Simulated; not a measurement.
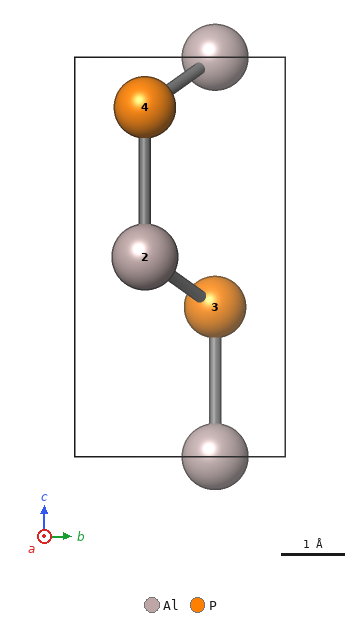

*The structure as given in the input (ball-and-stick view of the cell of the calculation, along the a axis; atoms are numbered from 1 in the order of the input). An atom can appear more than once, as a periodic image.*

Band-structure calculation of AlP

The run: band-structure calculation of AlP (P6₃mc, 4 atoms in the cell). Method and program: DFT, r2SCAN, plane waves, PAW, no spin polarisation.

The structure was built on a prototype by a generator. The geometry comes from this level: r2SCAN (a point of a series of strains). Figures and captions count atoms from 1; the log counts them from 0 in places.

What the program printed:
```
scf.n_extra_bands = 5 over 8 filled bands (N_el = 16.0): the run solves 13 bands
Engine: dft, x86_64-unknown-linux-gnu
Pseudopotentials: kind: paw
Pseudopotential: Al, paw, valence charge 3, recommended cutoff 500 eV (meta_gga), Al.paw
Pseudopotential: P, paw, valence charge 5, recommended cutoff 500 eV (meta_gga), P.paw
Functional definition: r2SCAN
  parameter k0 = 0.174
  parameter k1 = 0.065
  parameter a1 = 4.9479
  exchange = r2scan_x(k0 = k0, k1 = k1, a1 = a1)
  correlation = r2scan_c
Crystal: 4 atoms, lattice volume = 82.243 Å³
Basis set: ecut = 500 eV, 2069 PW (Γ), exchange–correlation on 120×120×192 points (64 copies of the dense FFT grid, shifted against one another)
Bands: 13, of which v1, the nominal top of the filled ones, is band 8 counted from 1 (7 counted from 0)
Symmetry: 12 space group operations
Space group: P63mc (ITA 186), of the structure as read, at distance tolerance 4.3e-5 Å
k-points: 57 of 576 (time reversal used)
Non-local potential: Al, projectors of the file, l = 0: 2, l = 1: 2, l = 2: 1
Non-local potential: P, projectors of the file, l = 0: 2, l = 1: 2, l = 2: 2
PAW form: soft (Blöchl's): semilocal exchange-correlation on the pseudo side does not see the compensation charge
PAW frozen core: Al, regenerated for the run's functional (the file was generated under x = pbe(κ = 0.804, μ = 0.2195149727645171), c = pbe(β = 0.06672455060314922))
PAW frozen core: P, regenerated for the run's functional (the file was generated under x = pbe(κ = 0.804, μ = 0.2195149727645171), c = pbe(β = 0.06672455060314922))
PAW one-centre angular grid: Al, 302 points (default); XC on 160 Gauss nodes
PAW one-centre angular grid: P, 302 points (default); XC on 160 Gauss nodes
Initial density: superposition of atomic densities (neutral atoms: chi_scale 0, normalization atom), corrected by the library's trained network
Initial wavefunctions: pseudopotential atomic-orbital guess
Functional: x = r2scan, c = r2scan; τ floored in thin density (d = 2e-4 eV/Å³)
SCF iter   1: F=—  HF=-2602.052463 eV  |F-HF|=—  |Δ(HF+E_count)|=         —  Δρ=2.99e-3  dr2=6.06e-3  dr2_τ=2.56e-2  ethr=1.77e-3  ⟨swp⟩=5.3  Hψ=4469  notcnv=0  defer=157
preconditioner: auto → none  [insulator: Δε(μ)=2.247 eV  Ē_g=9.417 eV  n_scr=10 (ndim 8)  ℏωp=16.4 eV  f_vac=0.000  ε∞_Penn≈4.0]
SCF iter   2: F=—  HF=-2602.113579 eV  |F-HF|=—  |Δ(HF+E_count)|=   6.11e-2  Δρ=2.00e-3  dr2=2.97e-3  dr2_τ=3.76e-5  ethr=3.79e-5  ⟨swp⟩=3.4  Hψ=2025  notcnv=0  defer=170
SCF iter   3: F=—  HF=-2602.114149 eV  |F-HF|=—  |Δ(HF+E_count)|=   5.70e-4  Δρ=1.11e-3  dr2=1.85e-3  dr2_τ=3.21e-5  ethr=1.85e-5  ⟨swp⟩=2.7  Hψ=1314  notcnv=0  defer=170
SCF iter   4: F=—  HF=-2602.113649 eV  |F-HF|=—  |Δ(HF+E_count)|=   5.00e-4  Δρ=2.94e-4  dr2=1.22e-4  dr2_τ=7.79e-7  ethr=1.16e-5  ⟨swp⟩=2.6  Hψ=1189  notcnv=0  defer=170
SCF iter   5: F=—  HF=-2602.113638 eV  |F-HF|=—  |Δ(HF+E_count)|=   1.15e-5  Δρ=8.43e-5  dr2=8.58e-6  dr2_τ=4.51e-8  ethr=7.60e-7  ⟨swp⟩=2.0  Hψ=1231  notcnv=0  defer=169
SCF iter   6: F=—  HF=-2602.113638 eV  |F-HF|=—  |Δ(HF+E_count)|=   5.20e-7  Δρ=1.93e-5  dr2=4.39e-7  dr2_τ=1.78e-9  ethr=5.36e-8  ⟨swp⟩=2.6  Hψ=1181  notcnv=0  defer=157
SCF iter   7: F=-2602.113638 eV  HF=-2602.113638 eV  |F-HF|=4.94e-9  |Δ(HF+E_count)|=   3.61e-8  Δρ=5.58e-6  dr2=3.89e-8  dr2_τ=2.08e-10  ethr=6.25e-10  ⟨swp⟩=16.8  Hψ=7692  notcnv=0
SCF 1 converged in 7 iterations: F = -2602.113638 eV  dr2 = 3.89e-8
  greatest PAW one-centre occupation: 0.776 electrons in one spin orbital (limit 2), on the P atom at site 3 (counted from 0), in its partial waves of l = 0
```

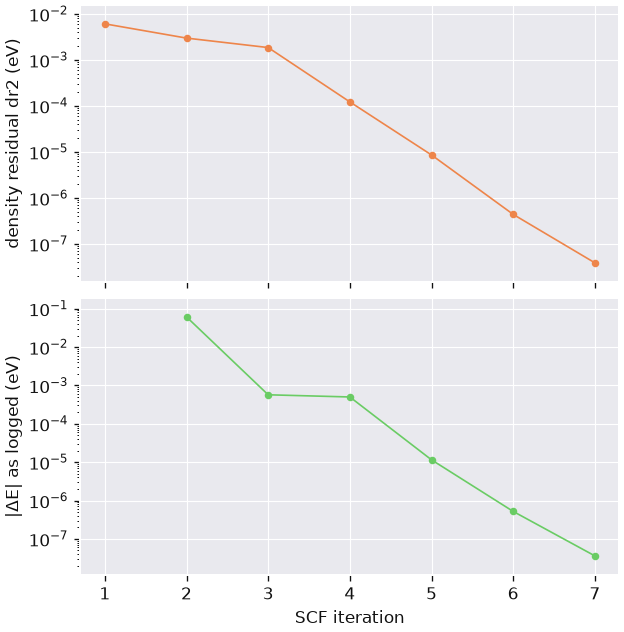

*Convergence of the self-consistent field: density residual dr2 and size of the energy change against the SCF iteration.*

The residual falls at every step.

```
NSCF: frozen V_eff on 7 k-points
SCF converged after 7 iterations
Free energy (F): -2602.113638 eV
Harris-Foulkes:  -2602.113638 eV  (|F-HF|=4.94e-9)
Internal energy: -2602.113638 eV  (E = F + TS)
E sigma→0 (E₀):  -2602.113638 eV
Fermi energy:    4.893070 eV
--- Per-component energies (eV) ---
  E_band       = 3.389151
  E_kinetic    = 187.893425
  E_local      = -165.909930  (includes V_loc(G=0)·N_el)
  E_nonlocal   = 86.603628
  E_hartree    = 51.351313
  E_xc         = -191.314071
  E_vxc        = -193.351081  (∫ρ·V_xc dr)
  E_paw        = -2098.125673  (= ΣΔE_a)
  E_vpaw       = -22.702928  (= ΣTr[D̂ρ^β])
  E_aug_tail   = -0.000001  (compensation charges beyond the density's cutoff)
  E_vtau       = 8.154959  (kinetic-family band-sum trace: ∫τ·v_τ [+ j·A + Jᵃ·Aᵃ] dr)
  E_ewald      = -472.310430
  E_core_change = -0.301900  (= ΣΔE_core)
  E_smearing   = -0.000000  (= −TS)
  E_closure    = 0.000000  (closes the sum)
  Σ components = -2602.113638   (vs F -2602.113638, Δ=0.00e0)
--- Forces (eV/Å), atoms counted from 1 ---
  atom   1  Al     0.00000000    -0.00000000     0.00051379
  atom   2  Al     0.00000000     0.00000000     0.00051379
  atom   3  P     -0.00000000    -0.00000000    -0.00046882
  atom   4  P      0.00000000     0.00000000    -0.00046882
  max |Σ_I F_I| component: 8.99e-5 eV/Å
--- Stress (GPa, compression-positive) ---
        0.000450       0.000000       0.000000
        0.000000       0.000450       0.000000
        0.000000       0.000000       0.021956
  P = ⅓ Tr σ = 0.0076 GPa (0.076 kbar)
--- Band table (eV; the first three rows and the last of 57) ---
  k-point 0: bands = ["-7.1603", "-5.4408", "-0.8626", "3.9307", "3.9307", "4.7667", "4.8931", "4.8931", "7.8048", "8.7996", "9.5198", "9.5198", "10.0284"]
  k-point 1: bands = ["-6.9824", "-5.8154", "-0.1348", "3.5483", "4.0502", "4.0502", "4.7258", "4.7258", "8.0232", "9.3848", "9.6289", "9.6289", "10.2393"]
  k-point 2: bands = ["-6.4827", "-6.4827", "1.5522", "1.5522", "4.3646", "4.3646", "4.3646", "4.3646", "8.6357", "8.6357", "10.0446", "10.0446", "10.0446"]
  k-point 56: bands = ["-4.8954", "-4.8954", "-0.4655", "-0.4655", "1.3536", "1.3536", "3.6048", "3.6048", "8.4258", "8.4258", "9.9983", "9.9983", "12.5410"]
```

File bands.tsv:
```
# k_distance	band_0	band_1	band_2	band_3	band_4	band_5	band_6	band_7	band_8	band_9	band_10	band_11	band_12
# fermi_ev = 4.893070
# lock_threshold_ev = 1e-6
# [0, 0, 0] at k_distance = 0.000000
# [0.5, 0, 0] at k_distance = 0.938196
# [0.3333333333, 0.3333333333, 0] at k_distance = 1.479864
# [0, 0, 0.5] at k_distance = 2.670754
# [0.5, 0, 0.5] at k_distance = 3.608950
# [0.3333333333, 0.3333333333, 0.5] at k_distance = 4.150618
# [0, 0.5, 0] at k_distance = 4.884108
# levels_relative_to = fermi_ev
# free_energy_ev = -2602.113638
# largest_residual_norms_ev = 9.302e-4 1.011e-3 9.542e-4 1.127e-3 4.043e-4 5.291e-4 7.602e-4 7.319e-4 1.463e-3 2.319e-3 1.370e-3 1.813e-3 2.024e-3
0.000000	-12.053398	-10.333901	-5.755706	-0.962382	-0.962382	-0.126387	0.000000	0.000000	2.911739	3.906527	4.626695	4.626696	5.135333
0.938196	-10.381146	-9.661396	-5.494621	-4.594263	-3.605346	-2.260432	-2.072539	-0.886451	2.299594	3.756068	4.424630	5.112202	6.813955
1.479864	-9.839413	-9.839413	-4.707763	-4.707763	-4.211440	-2.666561	-2.666561	-2.513965	2.528782	6.613846	6.633210	6.633210	7.028466
2.670754	-11.375763	-11.375763	-3.340884	-3.340884	-0.528432	-0.528432	-0.528432	-0.528432	3.742633	3.742633	5.151525	5.151525	5.151525
3.608950	-10.012534	-10.012534	-5.593549	-5.593549	-1.708332	-1.708332	-1.687896	-1.687896	2.697565	2.697565	3.668794	3.668794	7.490108
4.150618	-9.788506	-9.788506	-5.358556	-5.358556	-3.539446	-3.539446	-1.288222	-1.288222	3.532714	3.532714	5.105219	5.105219	7.647892
4.884108	-10.381146	-9.661396	-5.494621	-4.594263	-3.605346	-2.260432	-2.072539	-0.886451	2.299594	3.756068	4.424630	5.112202	6.813955
```

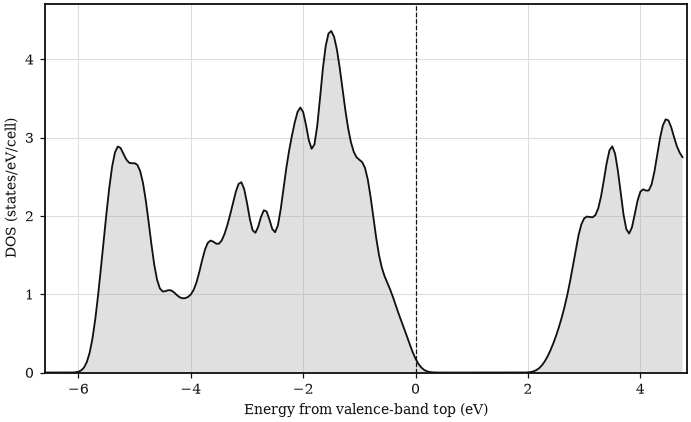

*Density of states (the curve is built from the levels of the k mesh with Gaussians 0.3 eV wide, which also blur the band edges), with energies from the valence-band top.*

There is a gap of 2.30 eV on the k-point mesh. Small ripples come from the finite k-point mesh.

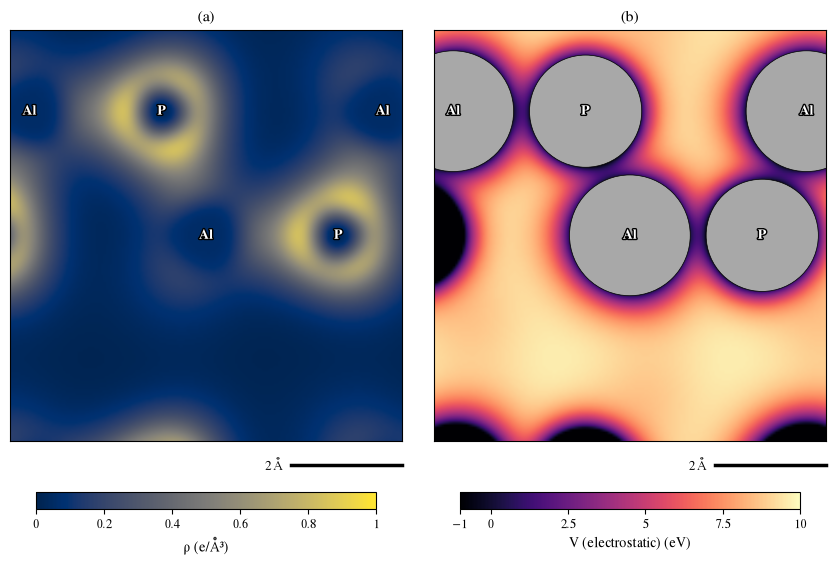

*(a) valence charge density (pseudo); (b) electrostatic potential (local pseudopotential plus Hartree) felt by an electron on the (110) plane of the conventional cell. Grey discs, where drawn, cover atomic cores.*

Atoms in the plane: Al and P. Al–P (2.37 Å): ρ at the midpoint is about 0.53 e/Å³. Away from the nuclei the density in this plane falls to 0.01 e/Å³ at its lowest. Outside the cores the potential energy rises away from the atoms and is highest about 2.3 Å from the nearest atoms; outside the discs it spans about 10 eV, and its zero is arbitrary. In a PAW calculation such maps are meaningful between the atoms, not at the nuclei.

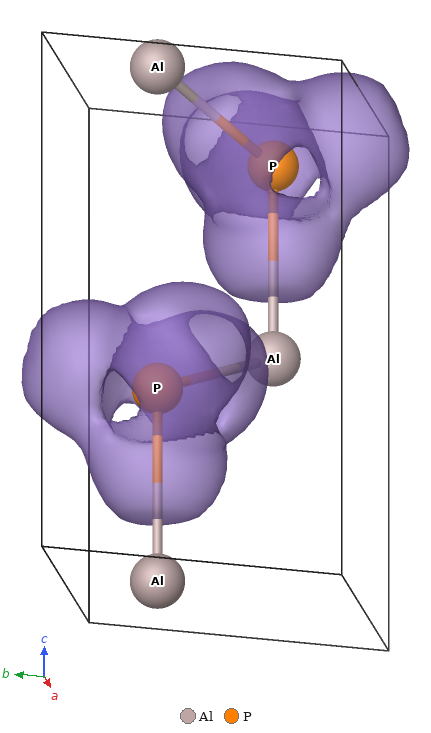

*Isosurface of the ELF at 0.75 (purple), seen at an oblique angle. Core shells and regions of very low density are left out. Sticks mark near contacts. The outline is the cell set on symmetry axes.*

Profiles from the grid: Al–P (2.37 Å): the ELF peaks at about 0.95 between the atoms, which marks a covalent bond.

This output came from the following input.

The input:
```yaml
crystal:
  lattice:
    - [3.8665674888, 0.0, 0.0]
    - [-1.9332837444, 3.3485456708, 0.0]
    - [0.0, 0.0, 6.3521130362]
  atoms:
    - { symbol: Al, position: [0.3333333333, 0.6666666667, 0.0001639875] }
    - { symbol: Al, position: [0.6666666667, 0.3333333333, 0.5001639875] }
    - { symbol: P, position: [0.3333333333, 0.6666666667, 0.3748360125] }
    - { symbol: P, position: [0.6666666667, 0.3333333333, 0.8748360125] }
kpoints:
  mp_grid: { grid: [12, 12, 4] }
  band_path:
    path:
      - [0.0, 0.0, 0.0]
      - [0.5, 0.0, 0.0]
      - [0.3333333333, 0.3333333333, 0.0]
      - [0.0, 0.0, 0.5]
      - [0.5, 0.0, 0.5]
      - [0.3333333333, 0.3333333333, 0.5]
      - [0.0, 0.5, 0.0]
    npoints: 1
hamiltonian:
  xc: r2scan
scf:
  occupations: { method: fixed }
  n_extra_bands: 5
output:
  forces: true
  stress: true
  eigenvalues: true
  write_density: true
  write_potential: true
  elf: true
  volumetric_format: npy
```

Launched with:
```bash
dft run input.yaml --threads 2 --pin off --max-ram 29491MiB --backend cpu --events-out ev --progress --plain --runs-dir out
```

Summary:

| quantity | value |
| --- | --- |
| outcome | converged |
| space group (tolerance 0.01 Å) | P6₃mc (186) |
| electrons treated | 16 |
| free energy | −2602.1136 eV |
| Fermi energy | 4.893 eV |
| gap on the k-point mesh | 2.30 eV |
| pressure | 0.01 GPa |
| largest force (length of the vector) | 0.001 eV/Å |
| hardware | 2 threads of AMD EPYC (Zen 3), 1656 GiB of memory available, shared host |
| wall time | 6.4 s (CPU time 13 s) |
| peak memory | 0.69 GiB |
